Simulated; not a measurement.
Consider Ag.

```xyz
5
Lattice="2.9466 0.0000 0.0000 -1.4733 2.5518 0.0000 0.0000 0.0000 11.8729" Properties=species:S:1:pos:R:3 pbc="T T T"
Ag    1.4733    0.8506    9.5031
Ag    0.0000    0.0000    0.0000
Ag    0.0000    1.7012    2.3698
Ag    1.4733    0.8506    4.7461
Ag    0.0000    1.7012    7.1268
```

Space group P-3m1; a structure generated by program, which may or may not match a known phase; computed without spin polarisation.

These are results of an electronic-structure code, DFT PBE, scalar-relativistic, plane waves, PAW, not measurements.

Question: What can the converged valence pseudo-density and electron localisation function tell about the bonding?

Answer: Ag–Ag (2.95 Å): ρ is about 0.19 e/Å³ halfway; the ELF is about 0.15 at the midpoint: no localised pair shows between them.

Question: Does the calculation make it a metal, or give it a gap?

Answer: It has no gap at the Fermi level at this level of theory.

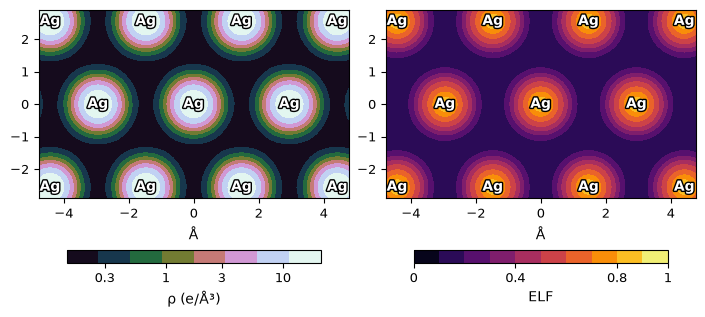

Computed valence pseudo-density and electron localisation function on the (001) plane of the conventional cell, in this order. 

Core electrons are frozen (PAW), and the valence fields are smoothed inside the atomic spheres.

Timing: the PBE single point behind this (5 atoms in its input) needed 70 s of wall time on one thread of Intel Xeon at 2.7 GHz, with a peak memory of 0.66 GiB. The command was `dft run input.yaml --threads 1 --pin off --max-ram 2560MiB --backend cpu --events-out ev --progress --plain --runs-dir out`. The host was shared with other jobs. The program was a development build.
